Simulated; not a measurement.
## Run report: Si, geometry relaxation

- system: Si (C2, 4 atoms in the cell)
- method: DFT PBE, scalar-relativistic, plane waves, PAW, no spin polarisation

The structure was made by a generator, so it may or may not be a known phase. Figures and captions count atoms from 1; the log counts them from 0 in places.

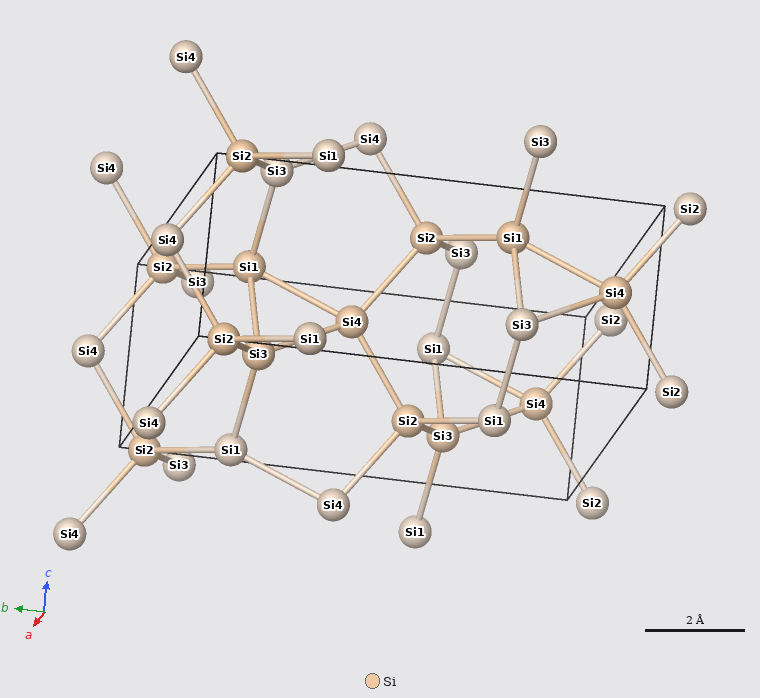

**Figure 1.** The input geometry (ball-and-stick view of the cell 2 times as large as that of the calculation, set on its symmetry axes, seen at an oblique angle; neighbours outside the cell are drawn fainter; atoms are numbered from 1 in the order of the input).

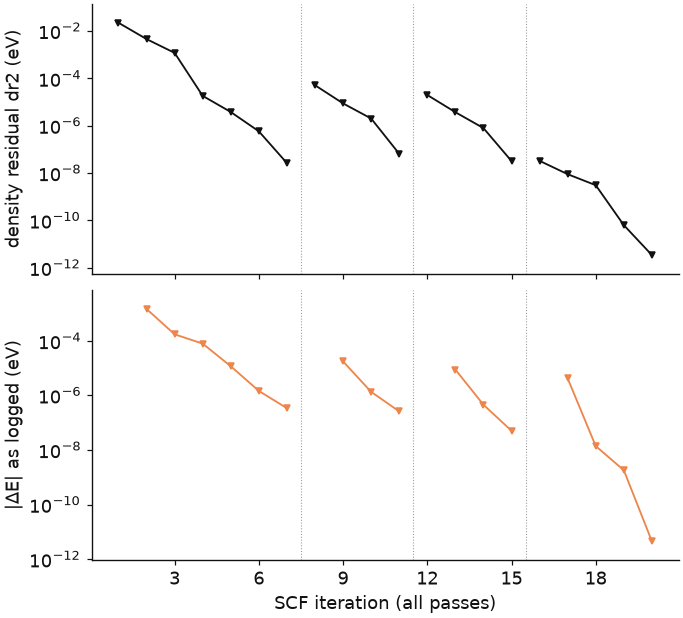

**Figure 2.** Convergence of the self-consistent field: density residual dr2 and size of the energy change against the SCF iteration. The dotted lines part the SCF passes of the relaxation: geometry steps, rejected trials and re-solves on a re-selected basis. The passes take 7, 4, 4 and 5 iterations.

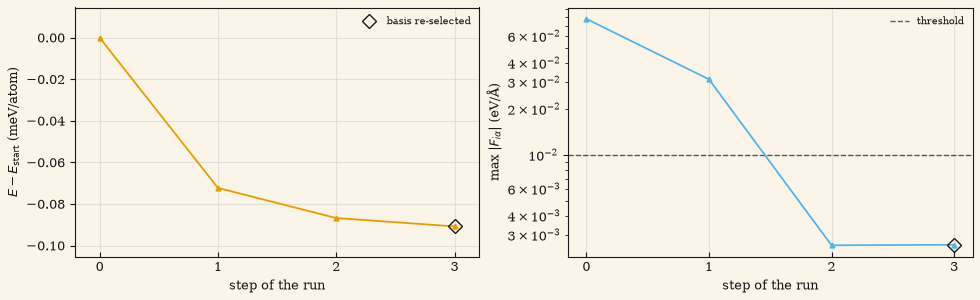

**Figure 3.** Progress of the relaxation, step by step (the first geometry is step 0 here and step 1 in the log). No atom moves by more than 0.005 Å relative to the cell. The volume changes by +0.2 %, with a = b 5.572 → 5.579 Å (+0.1 %), c 3.761 → 3.759 Å (−0.1 %), γ 117.3° → 117.4°. Among the contacts that change: Si1–Si4 2.385 → 2.391 Å. The space group stays C2 (No. 5). After 2 geometry steps the energy has fallen by 0.1 meV per atom. The largest force component goes from 0.078 to 0.0026 eV/Å. The pressure goes from 0.10 to −0.01 GPa. A last SCF at the same geometry on a re-selected plane-wave basis shifts the energy by next to nothing (0.0 meV per atom). (Atoms are counted from 1 in the order of the input.)

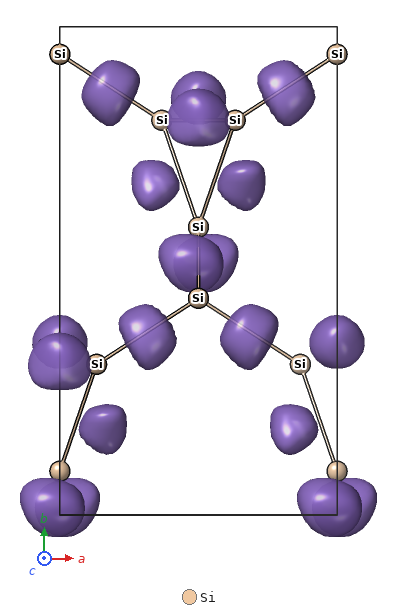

**Figure 4.** Isosurface of the electron localisation function at 0.85 (purple), seen along the c axis. Only the valence region is drawn (cores and ρ < 0.01 e/Å³ removed). Sticks mark near contacts. The outline is the cell set on symmetry axes. Profiles from the grid: Si–Si (2.33 Å): the ELF peaks at about 0.90 between the atoms, which marks localised, shared-pair bonding. The fields are those of the smooth PAW valence density.

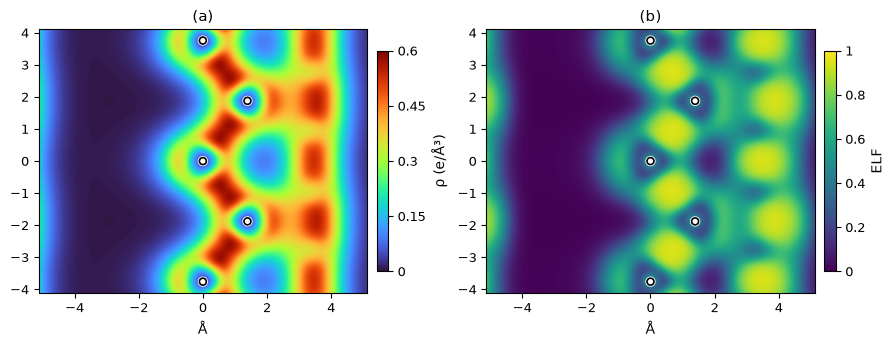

**Figure 5.** (a) valence charge density (pseudo); (b) ELF on the (100) plane of the conventional cell. Circles mark the nuclei in the plane (Si). The plane passes through Si nuclei. Away from the nuclei the density in this plane falls to 0.005 e/Å³ at its lowest.

The input and output of the run follow.

## The input
```yaml
crystal:
  lattice:
    - [2.9000025567, -4.7579308808, 0.0]
    - [2.9000025567, 4.7579308808, 0.0]
    - [-1.3509353216, 0.0, 3.5098487635]
  atoms:
    - { symbol: Si, position: [0.8236470447, 0.4408416216, 0.8179793626] }
    - { symbol: Si, position: [0.0562900456, 0.9437099544, 0.0] }
    - { symbol: Si, position: [0.5591583784, 0.1763529553, 0.1820206374] }
    - { symbol: Si, position: [0.9099996113, 0.0900003887, 0.5] }
basis:
  ecutwfc: 420
kpoints:
  mp_grid: { grid: [8, 8, 10] }
hamiltonian:
  xc: pbe
scf:
  occupations: { method: gaussian, width: 0.02 }
output:
  forces: true
  stress: true
  eigenvalues: true
  write_density: true
  write_potential: true
  elf: true
  volumetric_format: npy
relax:
  adjacent_minimum: "off"
  f_tol: 0.01
  max_steps: 80
  cell: { stress_tol: 0.05 }
```

Command:
```bash
dft run input.yaml --threads 1 --pin off --max-ram 2560MiB --backend cpu --events-out ev --progress --plain --runs-dir out
```

## Output
```
Engine: dft, aarch64-unknown-linux-gnu
Pseudopotentials: kind: paw
Pseudopotential: Si, paw, valence charge 4, recommended cutoff 420 eV (normal), Si.paw
Functional definition: PBE
  parameter kappa = 0.804
  parameter beta = 0.06672455060314922
  exchange = pbe_x(kappa = kappa, mu = beta*pi^2/3)
  correlation = pbe_c(beta = beta)
Crystal: 4 atoms, lattice volume = 96.858 Å³
Basis set: ecut = 420 eV, 1901 PW (Γ), exchange–correlation on 80×80×54 points (8 copies of the dense FFT grid, shifted against one another)
Bands: 12, of which v1, the nominal top of the filled ones, is band 8 counted from 1 (7 counted from 0)
Symmetry: 2 space group operations
Space group: C2 (ITA 5), of the structure as read, at distance tolerance 4.6e-5 Å
k-points: 186 of 640 (time reversal used)
Non-local potential: Si, projectors of the file, l = 0: 2, l = 1: 2, l = 2: 2
PAW form: soft (Blöchl's): semilocal exchange-correlation on the pseudo side does not see the compensation charge
PAW one-centre angular grid: Si, 110 points (default); XC on 64 Gauss nodes
Initial density: superposition of atomic densities (neutral atoms: chi_scale 0, normalization atom), corrected by the library's trained network
Initial wavefunctions: pseudopotential atomic-orbital guess
Functional: x = pbe(κ = 0.804, μ = 0.2195149727645171), c = pbe(β = 0.06672455060314922)
SCF iter   1: F=—  HF=-2541.583625 eV  |F-HF|=—  |Δ(HF+E_count)|=         —  Δρ=4.39e-3  dr2=2.21e-2  ethr=1.77e-3  ⟨swp⟩=7.0  Hψ=17748  notcnv=0
preconditioner: auto → none  [insulator: Δε(μ)=0.293 eV  Ē_g=7.409 eV  σ=0.020 eV  W_gap=1.00  n_scr=12 (ndim 8)  ℏωp=15.1 eV  f_vac=0.029  D(μ)=0.00/eV (n_scr^D=0)  ε∞_Penn≈5.1]
SCF iter   2: F=—  HF=-2541.582176 eV  |F-HF|=—  |Δ(HF+E_count)|=   1.45e-3  Δρ=2.02e-3  dr2=4.52e-3  ethr=1.38e-4  ⟨swp⟩=3.3  Hψ=5400  notcnv=0
SCF iter   3: F=—  HF=-2541.582347 eV  |F-HF|=—  |Δ(HF+E_count)|=   1.71e-4  Δρ=9.48e-4  dr2=1.18e-3  ethr=2.83e-5  ⟨swp⟩=2.6  Hψ=4091  notcnv=0
SCF iter   4: F=—  HF=-2541.582425 eV  |F-HF|=—  |Δ(HF+E_count)|=   7.80e-5  Δρ=1.27e-4  dr2=1.81e-5  ethr=7.40e-6  ⟨swp⟩=2.4  Hψ=3686  notcnv=0
SCF iter   5: F=—  HF=-2541.582436 eV  |F-HF|=—  |Δ(HF+E_count)|=   1.16e-5  Δρ=4.61e-5  dr2=3.77e-6  ethr=1.13e-7  ⟨swp⟩=2.2  Hψ=3540  notcnv=0
SCF iter   6: F=—  HF=-2541.582438 eV  |F-HF|=—  |Δ(HF+E_count)|=   1.45e-6  Δρ=1.77e-5  dr2=5.77e-7  ethr=2.36e-8  ⟨swp⟩=2.1  Hψ=3338  notcnv=0
SCF iter   7: F=-2541.582438 eV  HF=-2541.582438 eV  |F-HF|=7.56e-8  |Δ(HF+E_count)|=   3.38e-7  Δρ=5.74e-6  dr2=2.63e-8  ethr=6.25e-10  ⟨swp⟩=10.6  Hψ=18091  notcnv=0
SCF 1 converged in 7 iterations: F = -2541.582438 eV  dr2 = 2.63e-8
  greatest PAW one-centre occupation: 0.642 electrons in one spin orbital (limit 2), on the Si atom at site 2 (counted from 0), in its partial waves of l = 0
relax step   1: F+E_penalty+E_count = -2541.58243824 eV  Δ(F+E_penalty+E_count) = +0.000e0 eV  max|allowed force component| = 7.784e-2 eV/Å  Δτ_max = 0.0000 Å  P = +0.102 GPa  Ω = 96.858 Å³  (7 SCF iters, dr2 threshold 1.00e-7 eV, accepted)
Crystal: 4 atoms, lattice volume = 96.948 Å³
Basis set: ecut = 420 eV, 1899 PW (Γ), exchange–correlation on 80×80×54 points (8 copies of the dense FFT grid, shifted against one another)
Initial density: handed on by an earlier stage of this run
Initial wavefunctions: those handed on with the density
iter 1 solved again at ethr=2.47e-7 eV; its pass at ethr=3.10e-3 eV (dr2=3.95e-5 eV) is discarded
SCF iter   1: F=—  HF=-2541.582746 eV  |F-HF|=—  |Δ(HF+E_count)|=         —  Δρ=1.95e-4  dr2=5.10e-5  ethr=2.47e-7  ⟨swp⟩=2.6  Hψ=18152  notcnv=0
preconditioner: auto → none  [insulator: Δε(μ)=0.301 eV  Ē_g=7.399 eV  σ=0.020 eV  W_gap=1.00  n_scr=12 (ndim 8)  ℏωp=15.1 eV  f_vac=0.030  D(μ)=0.00/eV (n_scr^D=0)  ε∞_Penn≈5.2]
SCF iter   2: F=—  HF=-2541.582728 eV  |F-HF|=—  |Δ(HF+E_count)|=   1.74e-5  Δρ=7.50e-5  dr2=8.70e-6  ethr=2.47e-7  ⟨swp⟩=2.2  Hψ=3417  notcnv=0
SCF iter   3: F=—  HF=-2541.582727 eV  |F-HF|=—  |Δ(HF+E_count)|=   1.34e-6  Δρ=3.89e-5  dr2=2.00e-6  ethr=5.44e-8  ⟨swp⟩=2.0  Hψ=3282  notcnv=0
SCF iter   4: F=-2541.582727 eV  HF=-2541.582727 eV  |F-HF|=1.42e-8  |Δ(HF+E_count)|=   2.58e-7  Δρ=9.58e-6  dr2=6.48e-8  ethr=2.37e-9  ⟨swp⟩=8.8  Hψ=17817  notcnv=0
SCF 2 converged in 4 iterations: F = -2541.582727 eV  dr2 = 6.48e-8
relax step   2: F+E_penalty+E_count = -2541.58272684 eV  Δ(F+E_penalty+E_count) = -2.886e-4 eV  max|allowed force component| = 3.130e-2 eV/Å  Δτ_max = 0.0014 Å  P = +0.040 GPa  Ω = 96.948 Å³  energy of the carried Pulay correction = -9.634e-6 eV  (4 SCF iters, dr2 threshold 3.79e-7 eV, accepted)
Crystal: 4 atoms, lattice volume = 97.016 Å³
Basis set: ecut = 420 eV, 1903 PW (Γ), exchange–correlation on 80×80×54 points (8 copies of the dense FFT grid, shifted against one another)
iter 1 solved again at ethr=1.02e-7 eV; its pass at ethr=3.10e-3 eV (dr2=1.63e-5 eV) is discarded
SCF iter   1: F=—  HF=-2541.582794 eV  |F-HF|=—  |Δ(HF+E_count)|=         —  Δρ=1.22e-4  dr2=1.97e-5  ethr=1.02e-7  ⟨swp⟩=2.8  Hψ=18297  notcnv=0
preconditioner: auto → none  [insulator: Δε(μ)=0.293 eV  Ē_g=7.396 eV  σ=0.020 eV  W_gap=1.00  n_scr=12 (ndim 8)  ℏωp=15.1 eV  f_vac=0.030  D(μ)=0.00/eV (n_scr^D=0)  ε∞_Penn≈5.2]
SCF iter   2: F=—  HF=-2541.582786 eV  |F-HF|=—  |Δ(HF+E_count)|=   8.75e-6  Δρ=5.32e-5  dr2=3.70e-6  ethr=1.02e-7  ⟨swp⟩=2.1  Hψ=3299  notcnv=0
SCF iter   3: F=—  HF=-2541.582785 eV  |F-HF|=—  |Δ(HF+E_count)|=   4.53e-7  Δρ=2.80e-5  dr2=7.89e-7  ethr=2.31e-8  ⟨swp⟩=2.1  Hψ=3237  notcnv=0
SCF iter   4: F=-2541.582785 eV  HF=-2541.582785 eV  |F-HF|=3.01e-9  |Δ(HF+E_count)|=   5.03e-8  Δρ=6.77e-6  dr2=3.20e-8  ethr=3.83e-10  ⟨swp⟩=7.4  Hψ=15840  notcnv=0
SCF 3 converged in 4 iterations: F = -2541.582785 eV  dr2 = 3.20e-8
relax step   3: F+E_penalty+E_count = -2541.58278506 eV  Δ(F+E_penalty+E_count) = -5.822e-5 eV  max|allowed force component| = 2.566e-3 eV/Å  Δτ_max = 0.0016 Å  P = -0.007 GPa  Ω = 97.016 Å³  energy of the carried Pulay correction = -1.688e-5 eV  (4 SCF iters, dr2 threshold 6.12e-8 eV, accepted)
Initial wavefunctions: pseudopotential atomic-orbital guess (no wavefunctions were taken with the density)
iter 1 solved again at ethr=3.29e-7 eV; its pass at ethr=3.10e-3 eV (dr2=5.26e-5 eV) is discarded
SCF iter   1: F=—  HF=-2541.582805 eV  |F-HF|=—  |Δ(HF+E_count)|=         —  Δρ=7.03e-6  dr2=3.27e-8  ethr=3.29e-7  ⟨swp⟩=3.1  Hψ=24078  notcnv=0
eigensolver tolerance schedule: the retry pair's looser diagonalisation over-reported the residual by 1605.46 of it (diagonalisation noise at 0.21 of the residual, at the tolerance the schedule requests for it); recorded, not acted on — ethr = c·dr2/N_el stays at c = 1.0e-1
preconditioner: auto → none  [insulator: Δε(μ)=0.294 eV  Ē_g=7.397 eV  σ=0.020 eV  W_gap=1.00  n_scr=12 (ndim 8)  ℏωp=15.1 eV  f_vac=0.030  D(μ)=0.00/eV (n_scr^D=0)  ε∞_Penn≈5.2]
SCF iter   2: F=—  HF=-2541.582801 eV  |F-HF|=—  |Δ(HF+E_count)|=   4.16e-6  Δρ=3.65e-6  dr2=8.93e-9  ethr=2.05e-10  ⟨swp⟩=2.9  Hψ=4373  notcnv=0
SCF iter   3: F=—  HF=-2541.582801 eV  |F-HF|=—  |Δ(HF+E_count)|=   1.39e-8  Δρ=1.52e-6  dr2=3.06e-9  ethr=5.58e-11  ⟨swp⟩=2.1  Hψ=3172  notcnv=0
SCF iter   4: F=—  HF=-2541.582801 eV  |F-HF|=—  |Δ(HF+E_count)|=   1.81e-9  Δρ=1.94e-7  dr2=6.31e-11  ethr=1.91e-11  ⟨swp⟩=2.1  Hψ=3130  notcnv=0
SCF iter   5: F=-2541.582801 eV  HF=-2541.582801 eV  |F-HF|=1.82e-12  |Δ(HF+E_count)|=  4.55e-12  Δρ=6.26e-8  dr2=3.44e-12  ethr=1.00e-12  ⟨swp⟩=6.4  Hψ=10774  notcnv=0
SCF 4 converged in 5 iterations: F = -2541.582801 eV  dr2 = 3.44e-12
relax step   4: F+E_penalty+E_count = -2541.58280073 eV  Δ(F+E_penalty+E_count) = -1.566e-5 eV  max|allowed force component| = 2.583e-3 eV/Å  Δτ_max = 0.0000 Å  P = -0.007 GPa  Ω = 97.016 Å³  stress off target by 1.30e-2 GPa  SCF on the basis re-selected at this cell (its energy is not comparable with the rows above)  (5 SCF iters)
basis re-selected at this cell: Δ(F+E_penalty+E_count) = -1.566e-5 eV, ΔP = +0.000 GPa vs the last step (what re-selecting the basis moved, of the pressure what is left beyond the Pulay correction that the steps carried, after the strain that the cell walked since its last selection, with what the two solves' SCF thresholds leave and, on support functions, any second-order correction that the steps lacked; it is no measure of the basis error at this ecutwfc). This SCF's stress stands 1.30e-2 GPa from its target on what of the cell is left free (relax.cell.stress_tol is 5.00e-2 GPa) and its largest allowed force component is 2.58e-3 eV/Å (relax.f_tol is 1.00e-2 eV/Å): within both
SCF converged after 5 iterations
Free energy (F): -2541.582801 eV
Harris-Foulkes:  -2541.582801 eV  (|F-HF|=1.82e-12)
Internal energy: -2541.582801 eV  (E = F + TS)
E sigma→0 (E₀):  -2541.582801 eV
Fermi energy:    4.531338 eV
--- Per-component energies (eV) ---
  E_band       = -9.389590
  E_kinetic    = 159.073418
  E_local      = -212.325276  (includes V_loc(G=0)·N_el)
  E_nonlocal   = 103.442467
  E_hartree    = 67.403399
  E_xc         = -219.298714
  E_vxc        = -184.942258  (∫ρ·V_xc dr)
  E_paw        = -2050.630223  (= ΣΔE_a)
  E_vpaw       = -9.444765  (= ΣTr[D̂ρ^β])
  E_aug_tail   = 0.000025  (compensation charges beyond the density's cutoff)
  E_ewald      = -389.247896
  E_smearing   = -0.000000  (= −TS)
  E_closure    = -0.000000  (closes the sum)
  Σ components = -2541.582801   (vs F -2541.582801, Δ=0.00e0)
--- Forces (eV/Å), atoms counted from 1 ---
  atom   1  Si    -0.00079434     0.00057598    -0.00258250
  atom   2  Si    -0.00000000    -0.00177627    -0.00000000
  atom   3  Si     0.00079434     0.00057598     0.00258250
  atom   4  Si    -0.00000000     0.00062447    -0.00000000
  max |Σ_I F_I| component: 1.60e-7 eV/Å
--- Stress (GPa, compression-positive) ---
       -0.012293       0.000000       0.002242
        0.000000      -0.003341       0.000000
        0.002242       0.000000      -0.005877
  P = ⅓ Tr σ = -0.0072 GPa (-0.072 kbar)
--- Band table (eV; the first three rows and the last of 186) ---
  k-point 0: bands = ["-7.4244", "-3.4574", "-1.8652", "-1.0353", "1.7815", "2.0745", "3.0109", "3.0975", "5.8287", "6.3782", "6.7194", "7.9936"]
  k-point 1: bands = ["-7.3222", "-3.4173", "-1.9132", "-0.9406", "1.5594", "1.9982", "2.3668", "3.1055", "6.0472", "6.6132", "7.4254", "7.6837"]
  k-point 2: bands = ["-7.0178", "-3.3278", "-2.1025", "-0.7279", "0.7788", "1.5916", "2.2929", "2.8951", "5.4623", "7.0834", "7.7372", "8.2073"]
  k-point 185: bands = ["-4.9089", "-4.3427", "-2.9114", "-2.3495", "0.3962", "0.8700", "3.7446", "3.9704", "5.5281", "5.6204", "7.7634", "7.8350"]
--- Relaxed structure (3 steps of the walk, 3 accepted, 1 SCFs on fresh bases) ---
  F+E_penalty+E_count = -2541.58280073 eV   max|allowed force component| = 2.583e-3 eV/Å   (the final SCF, on the basis selected at the relaxed cell)
  cell:  # Å, volume = 97.0158 Å³
    - [2.897897777292368, -4.767209779943099, 0.003456757246795474]
    - [2.897897777292368, 4.767209779943099, 0.0034567572467954686]
    - [-1.3457711482237622, -1.800712066981497e-18, 3.5096712597828317]
  atoms:
    - { symbol: Si, position: [0.8236547582846752, 0.4409786557165468, 0.8175631530812648] }
    - { symbol: Si, position: [0.05615340632212875, 0.9438465936778713, -2.168404344971009e-19] }
    - { symbol: Si, position: [0.5590213442834532, 0.17634524171532479, 0.18243684691873532] }
    - { symbol: Si, position: [0.910265571109743, 0.0897344288902571, 0.5] }
```

## Trajectory as extended XYZ (Å, eV, eV/Å), 4 frames, from step=1 to step=4
```
4
Lattice="2.9000 -4.7579 0.0000 2.9000 4.7579 0.0000 -1.3509 0.0000 3.5098" Properties=species:S:1:pos:R:3:forces:R:3 step=1 energy=-2541.58244 pressure_GPa=0.10
Si    2.5620   -1.8214    2.8710    0.0074   0.0285   0.0117
Si    2.9000    4.2223    0.0000    0.0000   0.0208   0.0000
Si    1.8871   -1.8214    0.6389   -0.0074   0.0285  -0.0117
Si    2.2245   -3.9015    1.7549    0.0000  -0.0778   0.0000
4
Lattice="2.8994 -4.7653 0.0028 2.8994 4.7653 0.0028 -1.3473 0.0000 3.5071" Properties=species:S:1:pos:R:3:forces:R:3 step=2 energy=-2541.58273 pressure_GPa=0.04
Si    2.5655   -1.8238    2.8717   -0.0062   0.0080   0.0013
Si    2.8994    4.2291    0.0028    0.0000   0.0153   0.0000
Si    1.8861   -1.8238    0.6410    0.0062   0.0080  -0.0013
Si    2.2258   -3.9085    1.7563    0.0000  -0.0313   0.0000
4
Lattice="2.8979 -4.7672 0.0035 2.8979 4.7672 0.0035 -1.3458 0.0000 3.5097" Properties=species:S:1:pos:R:3:forces:R:3 step=3 energy=-2541.58279 pressure_GPa=-0.01
Si    2.5645   -1.8243    2.8737   -0.0008   0.0006  -0.0026
Si    2.8979    4.2318    0.0035    0.0000  -0.0018   0.0000
Si    1.8855   -1.8243    0.6428    0.0008   0.0006   0.0026
Si    2.2250   -3.9116    1.7583    0.0000   0.0006   0.0000
4
Lattice="2.8979 -4.7672 0.0035 2.8979 4.7672 0.0035 -1.3458 0.0000 3.5097" Properties=species:S:1:pos:R:3:forces:R:3 step=4 energy=-2541.58280 pressure_GPa=-0.01
Si    2.5645   -1.8243    2.8737   -0.0008   0.0006  -0.0026
Si    2.8979    4.2318    0.0035    0.0000  -0.0018   0.0000
Si    1.8855   -1.8243    0.6428    0.0008   0.0006   0.0026
Si    2.2250   -3.9116    1.7583    0.0000   0.0006   0.0000
```

## Summary

| quantity | value |
| --- | --- |
| outcome | converged |
| space group (tolerance 0.01 Å) | C2 (5) |
| electrons treated | 16 |
| free energy | −2541.5828 eV |
| Fermi energy | 4.531 eV |
| gap on the k-point mesh | 0.29 eV |
| pressure | −0.01 GPa |
| final volume | 97.02 Å³ |
| largest force (length of the vector) at the end | 0.003 eV/Å |
| final cell | a = 5.579 Å, b = 5.579 Å, c = 3.759 Å, α = 100.68°, β = 100.68°, γ = 117.41° |
| hardware | 1 thread of Arm Neoverse V2, 24 GiB of memory available, shared host |
| wall time | 86 s |
| peak memory | 0.57 GiB |
